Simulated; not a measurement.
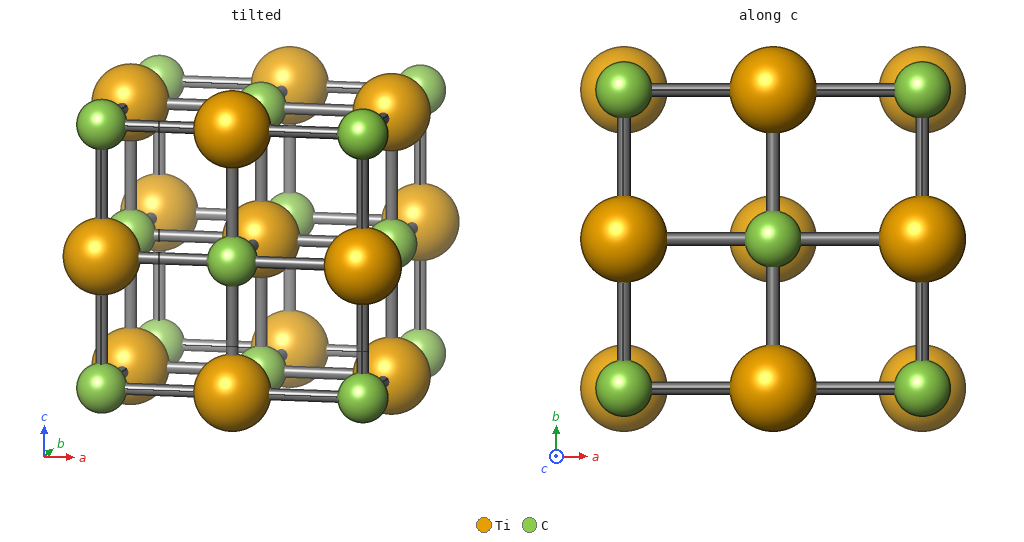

Drawn in the ball-and-stick manner and seen slightly off an axis and along the c axis. Atoms at the boundary of the conventional unit cell (the box) are drawn once for each face, edge or corner they touch. Cell: a = 4.33 Å, b = 4.33 Å, c = 4.33 Å, α = 90.00°, β = 90.00°, γ = 90.00°.

The cell started as a structure type filled with these elements by a generator (whether the compound takes this form wasn't checked). Earlier steps of the study may have refined or changed the cell and positions. It went into a calculation with the program.

> Give a description of the structure.

The stoichiometry is TiC. The lattice is face-centred cubic and the space group Fm-3m (No. 225). Type of structure: rock salt (NaCl type). The cell comprises 4 formula units: 4 Ti, 4 C. The Ti atoms are each bonded to six C in an octahedral arrangement at about 2.2 Å. C is surrounded by six Ti in an octahedral arrangement at about 2.2 Å. Some metal-metal contacts may not be counted. The bonds build a three-dimensional framework.

The numbers come from an electronic-structure code, DFT PBE, scalar-relativistic, plane waves, PAW, using 420 eV cutoff, k-points about 0.11 Å⁻¹ apart, Gaussian smearing of 0.1 eV, no spin polarisation.

> What does the calculation say: metal or gapped?

No gap: in this calculation bands cross the Fermi level.

> What net charge does each kind of atom have (Bader)?

Ti +1.69 e; C -1.69 e.

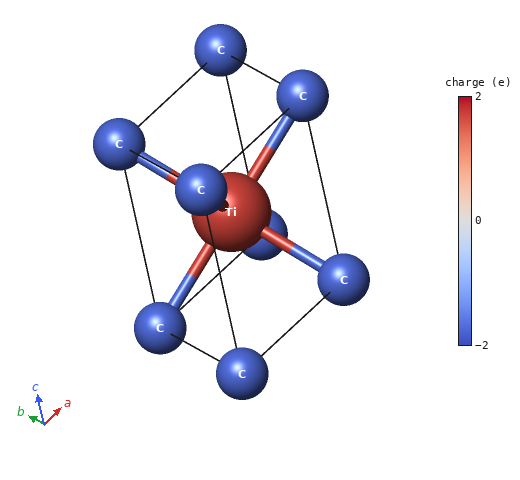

The atoms coloured by those charges. The run's cell of 2 atoms is drawn, so axes and origin can differ from the first picture.

> Is this an equilibrium geometry for the method given?

Yes. All forces vanish to within 0.01 eV/Å. The pressure is 0.0 GPa, close to zero.

The PBE single point behind this (2 atoms in its input) took 22 s on one thread of Arm Neoverse V1, with a peak memory of 0.37 GiB. Launch command: `dft run input.yaml --threads 1 --pin off --max-ram 2048MiB --backend cpu --events-out ev --progress --plain --runs-dir out`. The host was shared, so the time is rough. The program was a development build.
